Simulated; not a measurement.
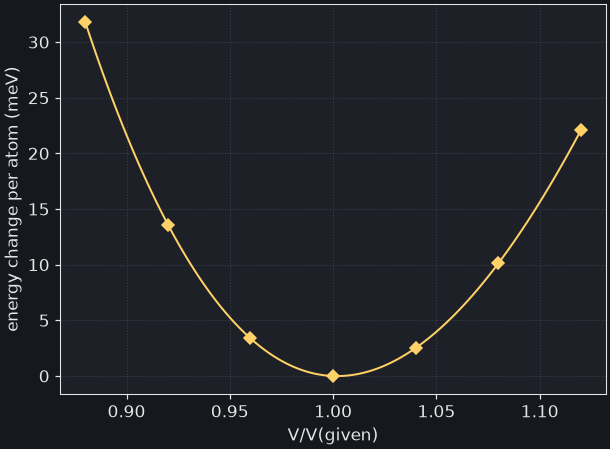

The plot gives the computed energy change per atom against V/V(given) for Sr, space group P6/mmm (No. 191).

Starting cell:
```
Sr
1.0
     6.95459    0.00000    0.00000
    -3.47730    6.02286    0.00000
     0.00000    0.00000    4.16694
Sr
3
Direct
  0.00000 0.00000 0.00000
  0.33333 0.66667 0.50000
  0.66667 0.33333 0.50000
```

Method: plane-wave DFT, scalar-relativistic PAW made under PBE with cores redone for the functional, no dispersion; the given relaxed cell is scaled uniformly, energy at zero smearing counts from the unscaled cell, pressure at the given Fermi-Dirac smearing is positive in compression. Level: revPBE, no spin polarisation.

```json
{"setting": "wave cutoff", "value": "420 eV"}
{"setting": "smearing width", "value": "0.1 eV"}
{"setting": "k mesh", "value": "6×6×9"}
```

V(given) is 58.18 Å³/atom.

From this curve and the settings, what does the calculation give for the pressure at the same points?

The pressure falls from 1.63 GPa at V/V(given) 0.88 to −0.98 GPa at 1.12, and changes sign near 1.00.

```tsv
V/V(given)	pressure (GPa)
0.88	1.63
0.92	1.00
0.96	0.47
1.00	0.02
1.04	-0.37
1.08	-0.70
1.12	-0.98
```

Cost: 7 timed runs behind this (revPBE equation of state; inputs of 3 atoms) needed 3.1 to 5.4 s of wall time each (median 3.8 s), on 2 threads (processor not recorded). The program was a development build.
